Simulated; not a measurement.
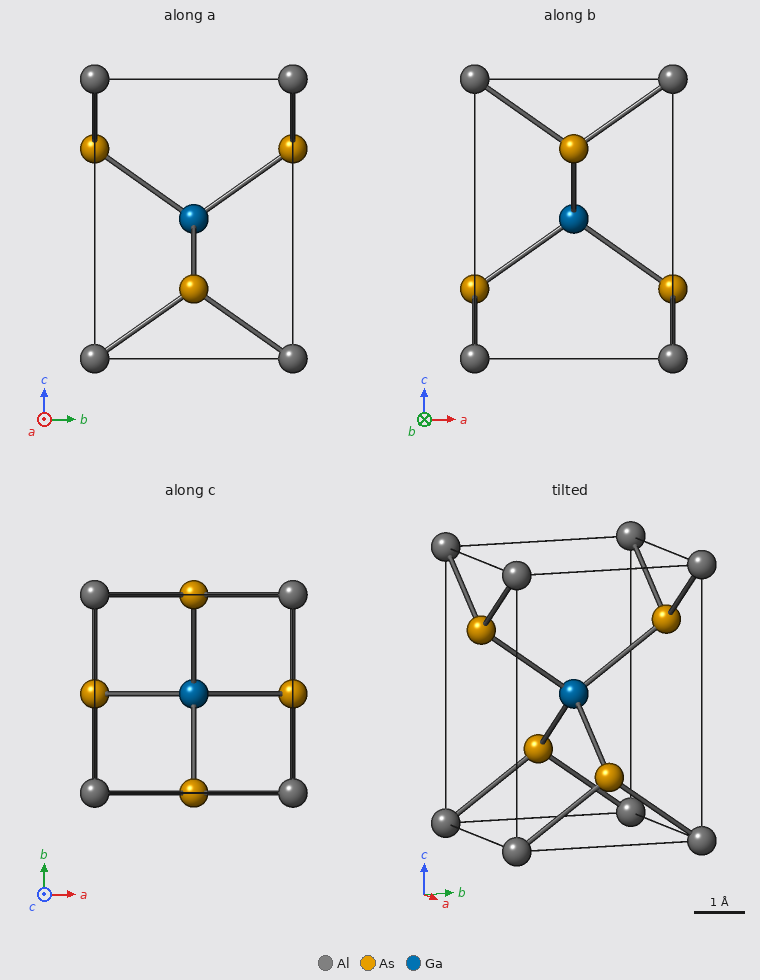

Shown here is a ball-and-stick view of the crystal, taken along the a axis, along the b axis, along the c axis and slightly off an axis. The parallelepiped is the conventional unit cell.

Lattice parameters: a = 4.0155 Å, b = 4.0155 Å, c = 5.6623 Å, α = 90.000°, β = 90.000°, γ = 90.000°.

Set out the cell and atoms as a CIF with its space group and independent sites.

```cif
data_structure
_symmetry_space_group_name_H-M 'P -4 m 2'
_symmetry_Int_Tables_number 115
_cell_length_a 4.0155
_cell_length_b 4.0155
_cell_length_c 5.6623
_cell_angle_alpha 90.000
_cell_angle_beta 90.000
_cell_angle_gamma 90.000
_cell_volume 91.30
loop_
_atom_site_label
_atom_site_type_symbol
_atom_site_symmetry_multiplicity
_atom_site_Wyckoff_symbol
_atom_site_fract_x
_atom_site_fract_y
_atom_site_fract_z
_atom_site_occupancy
Al1 Al 1 a 0.0000 0.0000 0.0000 1
As1 As 2 g 0.0000 0.5000 0.2493 1
Ga1 Ga 1 c 0.5000 0.5000 0.5000 1
```

Provenance: a structure type filled with these elements by a generator (whether the compound takes this form wasn't checked). Earlier steps of the study may have refined or changed the cell and positions. It went into a calculation with the program.
